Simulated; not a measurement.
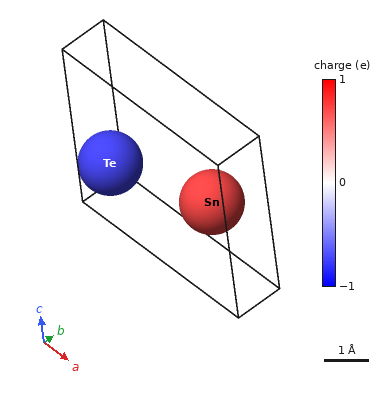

The figure gives a spheres-only picture of the atoms, viewed slightly off an axis. The cell (the run's own, in a reduced setting) is outlined; an atom on or near a face, edge or corner is repeated at each equivalent position. The atoms of this SnTe cell are coloured by their Bader charge.

The calculation used DFT r2SCAN, scalar-relativistic, plane waves, PAW, with E_cut = 500 eV, k-points about 0.16 Å⁻¹ apart, Gaussian smearing of 0.02 eV, no spin polarisation.

**Interpret the colouring.**

Most positive: Sn; most negative: Te. Charges: about Sn +0.7 e; Te -0.7 e.

The structure was taken from a structure type filled with these elements by a generator (whether the compound takes this form wasn't checked). Earlier steps of the study, as a rule a relaxation of our own, may have changed the cell and positions, so they can lie some per cent off the listed ones. It was the input of a calculation with the program.

Cost: the r2SCAN single point behind this (2 atoms in its input) took 89 s of wall time on one thread of Intel Xeon 6975P-C (Granite Rapids), with a peak memory of 0.9 GiB. The host was shared, and the program was a development build.
